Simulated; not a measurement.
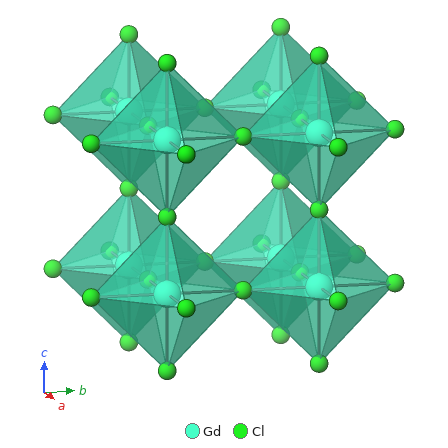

System: GdCl₃, space group Pm-3m (No. 221) (cell built by us, not taken from a database). The picture shows the cell.

Input file:
```
crystal:
  lattice:
    - [5.2825175007, 0.0, 0.0]
    - [0.0, 5.2825175007, 0.0]
    - [0.0, 0.0, 5.2825175007]
  atoms:
    - { symbol: Gd, position: [0.0, 0.0, 0.0], spin: 7.56 }
    - { symbol: Cl, position: [0.5, 0.0, 0.0] }
    - { symbol: Cl, position: [0.0, 0.0, 0.5] }
    - { symbol: Cl, position: [0.0, 0.5, 0.0] }
basis:
  ecutwfc: 420
  ecutrho_ratio: 4
kpoints:
  mp_grid: { grid: [6, 6, 6] }
hamiltonian:
  xc: pbesol
scf:
  occupations: { method: gaussian, width: 0.05 }
  lower_state_search: "off"
output:
  forces: true
  stress: true
  eigenvalues: true
  populations: true
magnetization:
  spin_polarized: true
elastic:
  mode: relaxed_ion
  stencil: two_point
checkpoint:
  read: start.run
  write: ck
  compress: false
  write_wavefunctions: false
  write_every: 100000
```

Command:
```bash
dft run input.yaml --threads 4 --pin off --max-ram 4096MiB --backend cpu --events-out ev --progress --plain --runs-dir out
```

Computed with an electronic-structure code: plane-wave density functional theory, PAW datasets, Gaussian smearing 0.05 eV: elastic constants from the stress of strained cells with relaxed atoms, Voigt order in the Cartesian frame of the cell vectors, engineering shear strains. Level: PBEsol, collinear spin. The state reached is ferromagnetic.

```
    setting   value
    PAW set  soft_2
wave cutoff  420 eV
     k mesh   6×6×6
```

Predict the Young's modulus as a surface whose radius and colour give its value in each direction.

Over all directions E runs from 17.1 to 101.2 GPa, a ratio of 5.9, a strong anisotropy. E is 101.2 GPa along x, y and z alike, and 17.1 GPa along the body diagonal x + y + z. The Hill averages are K = 37.4 GPa and G = 16.1 GPa, Poisson's ratio 0.31; K/G = 2.33.

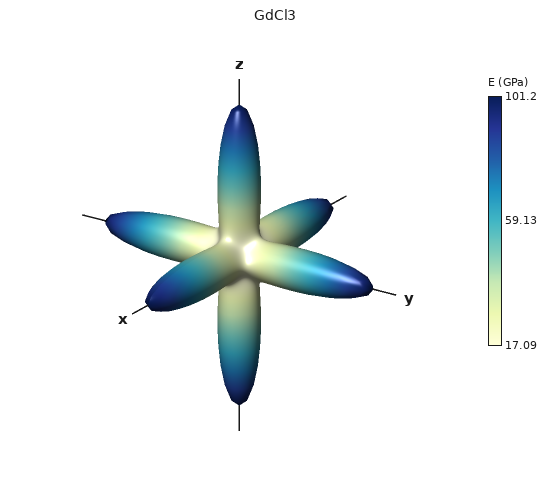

Limits of the calculation: the potential is rough where the density is thin (voids or gaps).

Time and hardware: the PBEsol elastic-constant run behind this (4 atoms in its input) took 48 s on 4 threads (processor not recorded). The program was a development build.
